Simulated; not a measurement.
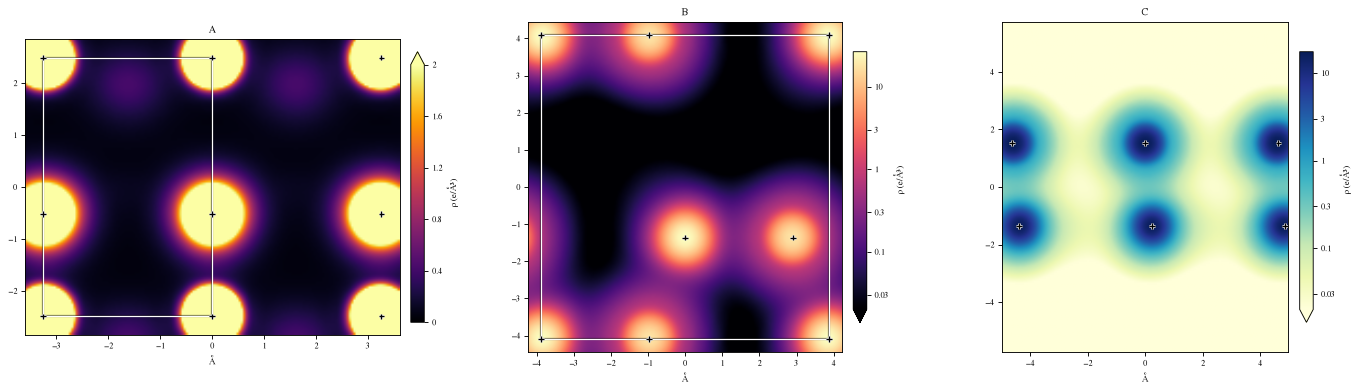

The valence charge density (pseudo) of 3 systems, each on a plane through atoms (crosses mark nuclei in the plane).

Theory: DFT, PBE, plane waves, PAW.

System 1: CdTe, the (110) plane of the conventional cell. Space group P6₃mc; started from the wurtzite prototype, which need not be the ambient phase; changed on purpose from its base cell (hydrostatic strain +2.0%).

```cif
data_structure
_symmetry_space_group_name_H-M 'P 1'
_symmetry_Int_Tables_number 1
_cell_length_a 4.7268
_cell_length_b 4.7268
_cell_length_c 7.7482
_cell_angle_alpha 90.000
_cell_angle_beta 90.000
_cell_angle_gamma 120.000
_cell_volume 149.92
loop_
_atom_site_label
_atom_site_type_symbol
_atom_site_fract_x
_atom_site_fract_y
_atom_site_fract_z
_atom_site_occupancy
Cd1 Cd 0.33333 0.66667 0.00012 1
Cd2 Cd 0.66667 0.33333 0.50012 1
Te1 Te 0.33333 0.66667 0.37488 1
Te2 Te 0.66667 0.33333 0.87488 1
```

System 2: SnTe (slab), the (010) plane of the calculation cell, a cut from vacuum to vacuum. Started from the puckered monolayer (GeS type) prototype, which need not be the ambient phase; changed on purpose from its base cell (hydrostatic strain -2.0%).

```xyz
4
Lattice="4.6290 0.0000 0.0000 0.0000 4.4041 0.0000 0.0000 0.0000 29.4168" Properties=species:S:1:pos:R:3 pbc="T T T"
Sn    0.3480    0.0000   10.8651
Te    2.4294    2.2021   11.0357
Sn    2.6625    2.2021    8.1349
Te    0.1149    0.0000    7.9643
```

System 3: MgO, the (010) plane of the conventional cell. Space group P6₃mc; started from the wurtzite prototype, which need not be the ambient phase; changed on purpose from its base cell (hydrostatic strain -1.0%); computed pressure about 8 GPa in this cell.

```
Mg O
1.0
     3.25534    0.00000    0.00000
    -1.62767    2.81920    0.00000
     0.00000    0.00000    4.98402
Mg O
2 2
Direct
  0.33333 0.66667 0.98981
  0.66667 0.33333 0.48981
  0.33333 0.66667 0.38519
  0.66667 0.33333 0.88519
```

Match each panel to its system.

Panel A is system 3, MgO: the plane holds Mg and O. Mg–O (1.97 Å): ρ is about 0.46 e/Å³ halfway. Panel B is system 1, CdTe: the plane holds Cd and Te. Cd–Te (2.90 Å): ρ is about 0.31 e/Å³ halfway. Panel C is system 2, SnTe: the plane holds Te and Sn. Sn–Te (2.91 Å): ρ is about 0.34 e/Å³ halfway.

Time and hardware: 3 timed runs behind this (PBE single point; inputs of 4 atoms) needed 2.5 to 16 s of wall time each, on 2 threads of AMD EPYC 7R13 (Zen 3). Launch command of the longest: `dft run input.yaml --threads 2 --pin off --max-ram 29491MiB --backend cpu --events-out ev --progress --plain --runs-dir out`. The hosts were shared, and the program was a development build.
